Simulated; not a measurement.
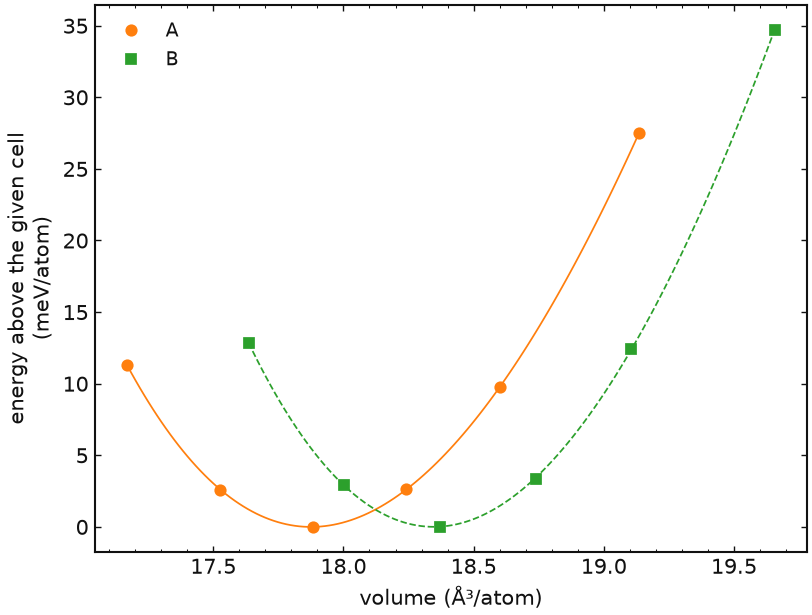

The figure compares two calculations of the energy against volume, each curve from its own zero. The first is for LaSi₂Pt₂, space group I4/mmm (No. 139) (cell built by us, not taken from a database).

The cell holds 5 atoms.

How it was computed, with an electronic-structure code: plane-wave density functional theory, PAW datasets, Gaussian smearing 0.05 eV: equation of state, the given cell scaled in volume with shape and atoms relaxed at each volume (as far as symmetry leaves them free); third-order Birch-Murnaghan fit. Level: r2SCAN, no spin polarisation.

PAW set soft_2; wave cutoff 500 eV; k mesh 10×10×10.

In the second, Pt is replaced by Ru on all its sites, which gives LaSi₂Ru₂ in the same structure.

Q: Which of A and B is the second calculation, and what did the change do?

A: A. The equilibrium volume falls from 18.35 to 17.88 Å³/atom (−2.6 %) and the bulk modulus falls from 138 to 117 GPa (−15 %).

V0 and the bulk modulus come from third-order Birch–Murnaghan fits.

Timing: 12 of the runs behind this (inputs of 5 atoms) took 26 to 98 s of wall time each (median 52 s), on 4 threads of Arm Neoverse N1 or Intel Xeon Platinum 8488C (Sapphire Rapids). The hosts were shared, and the program was a development build.
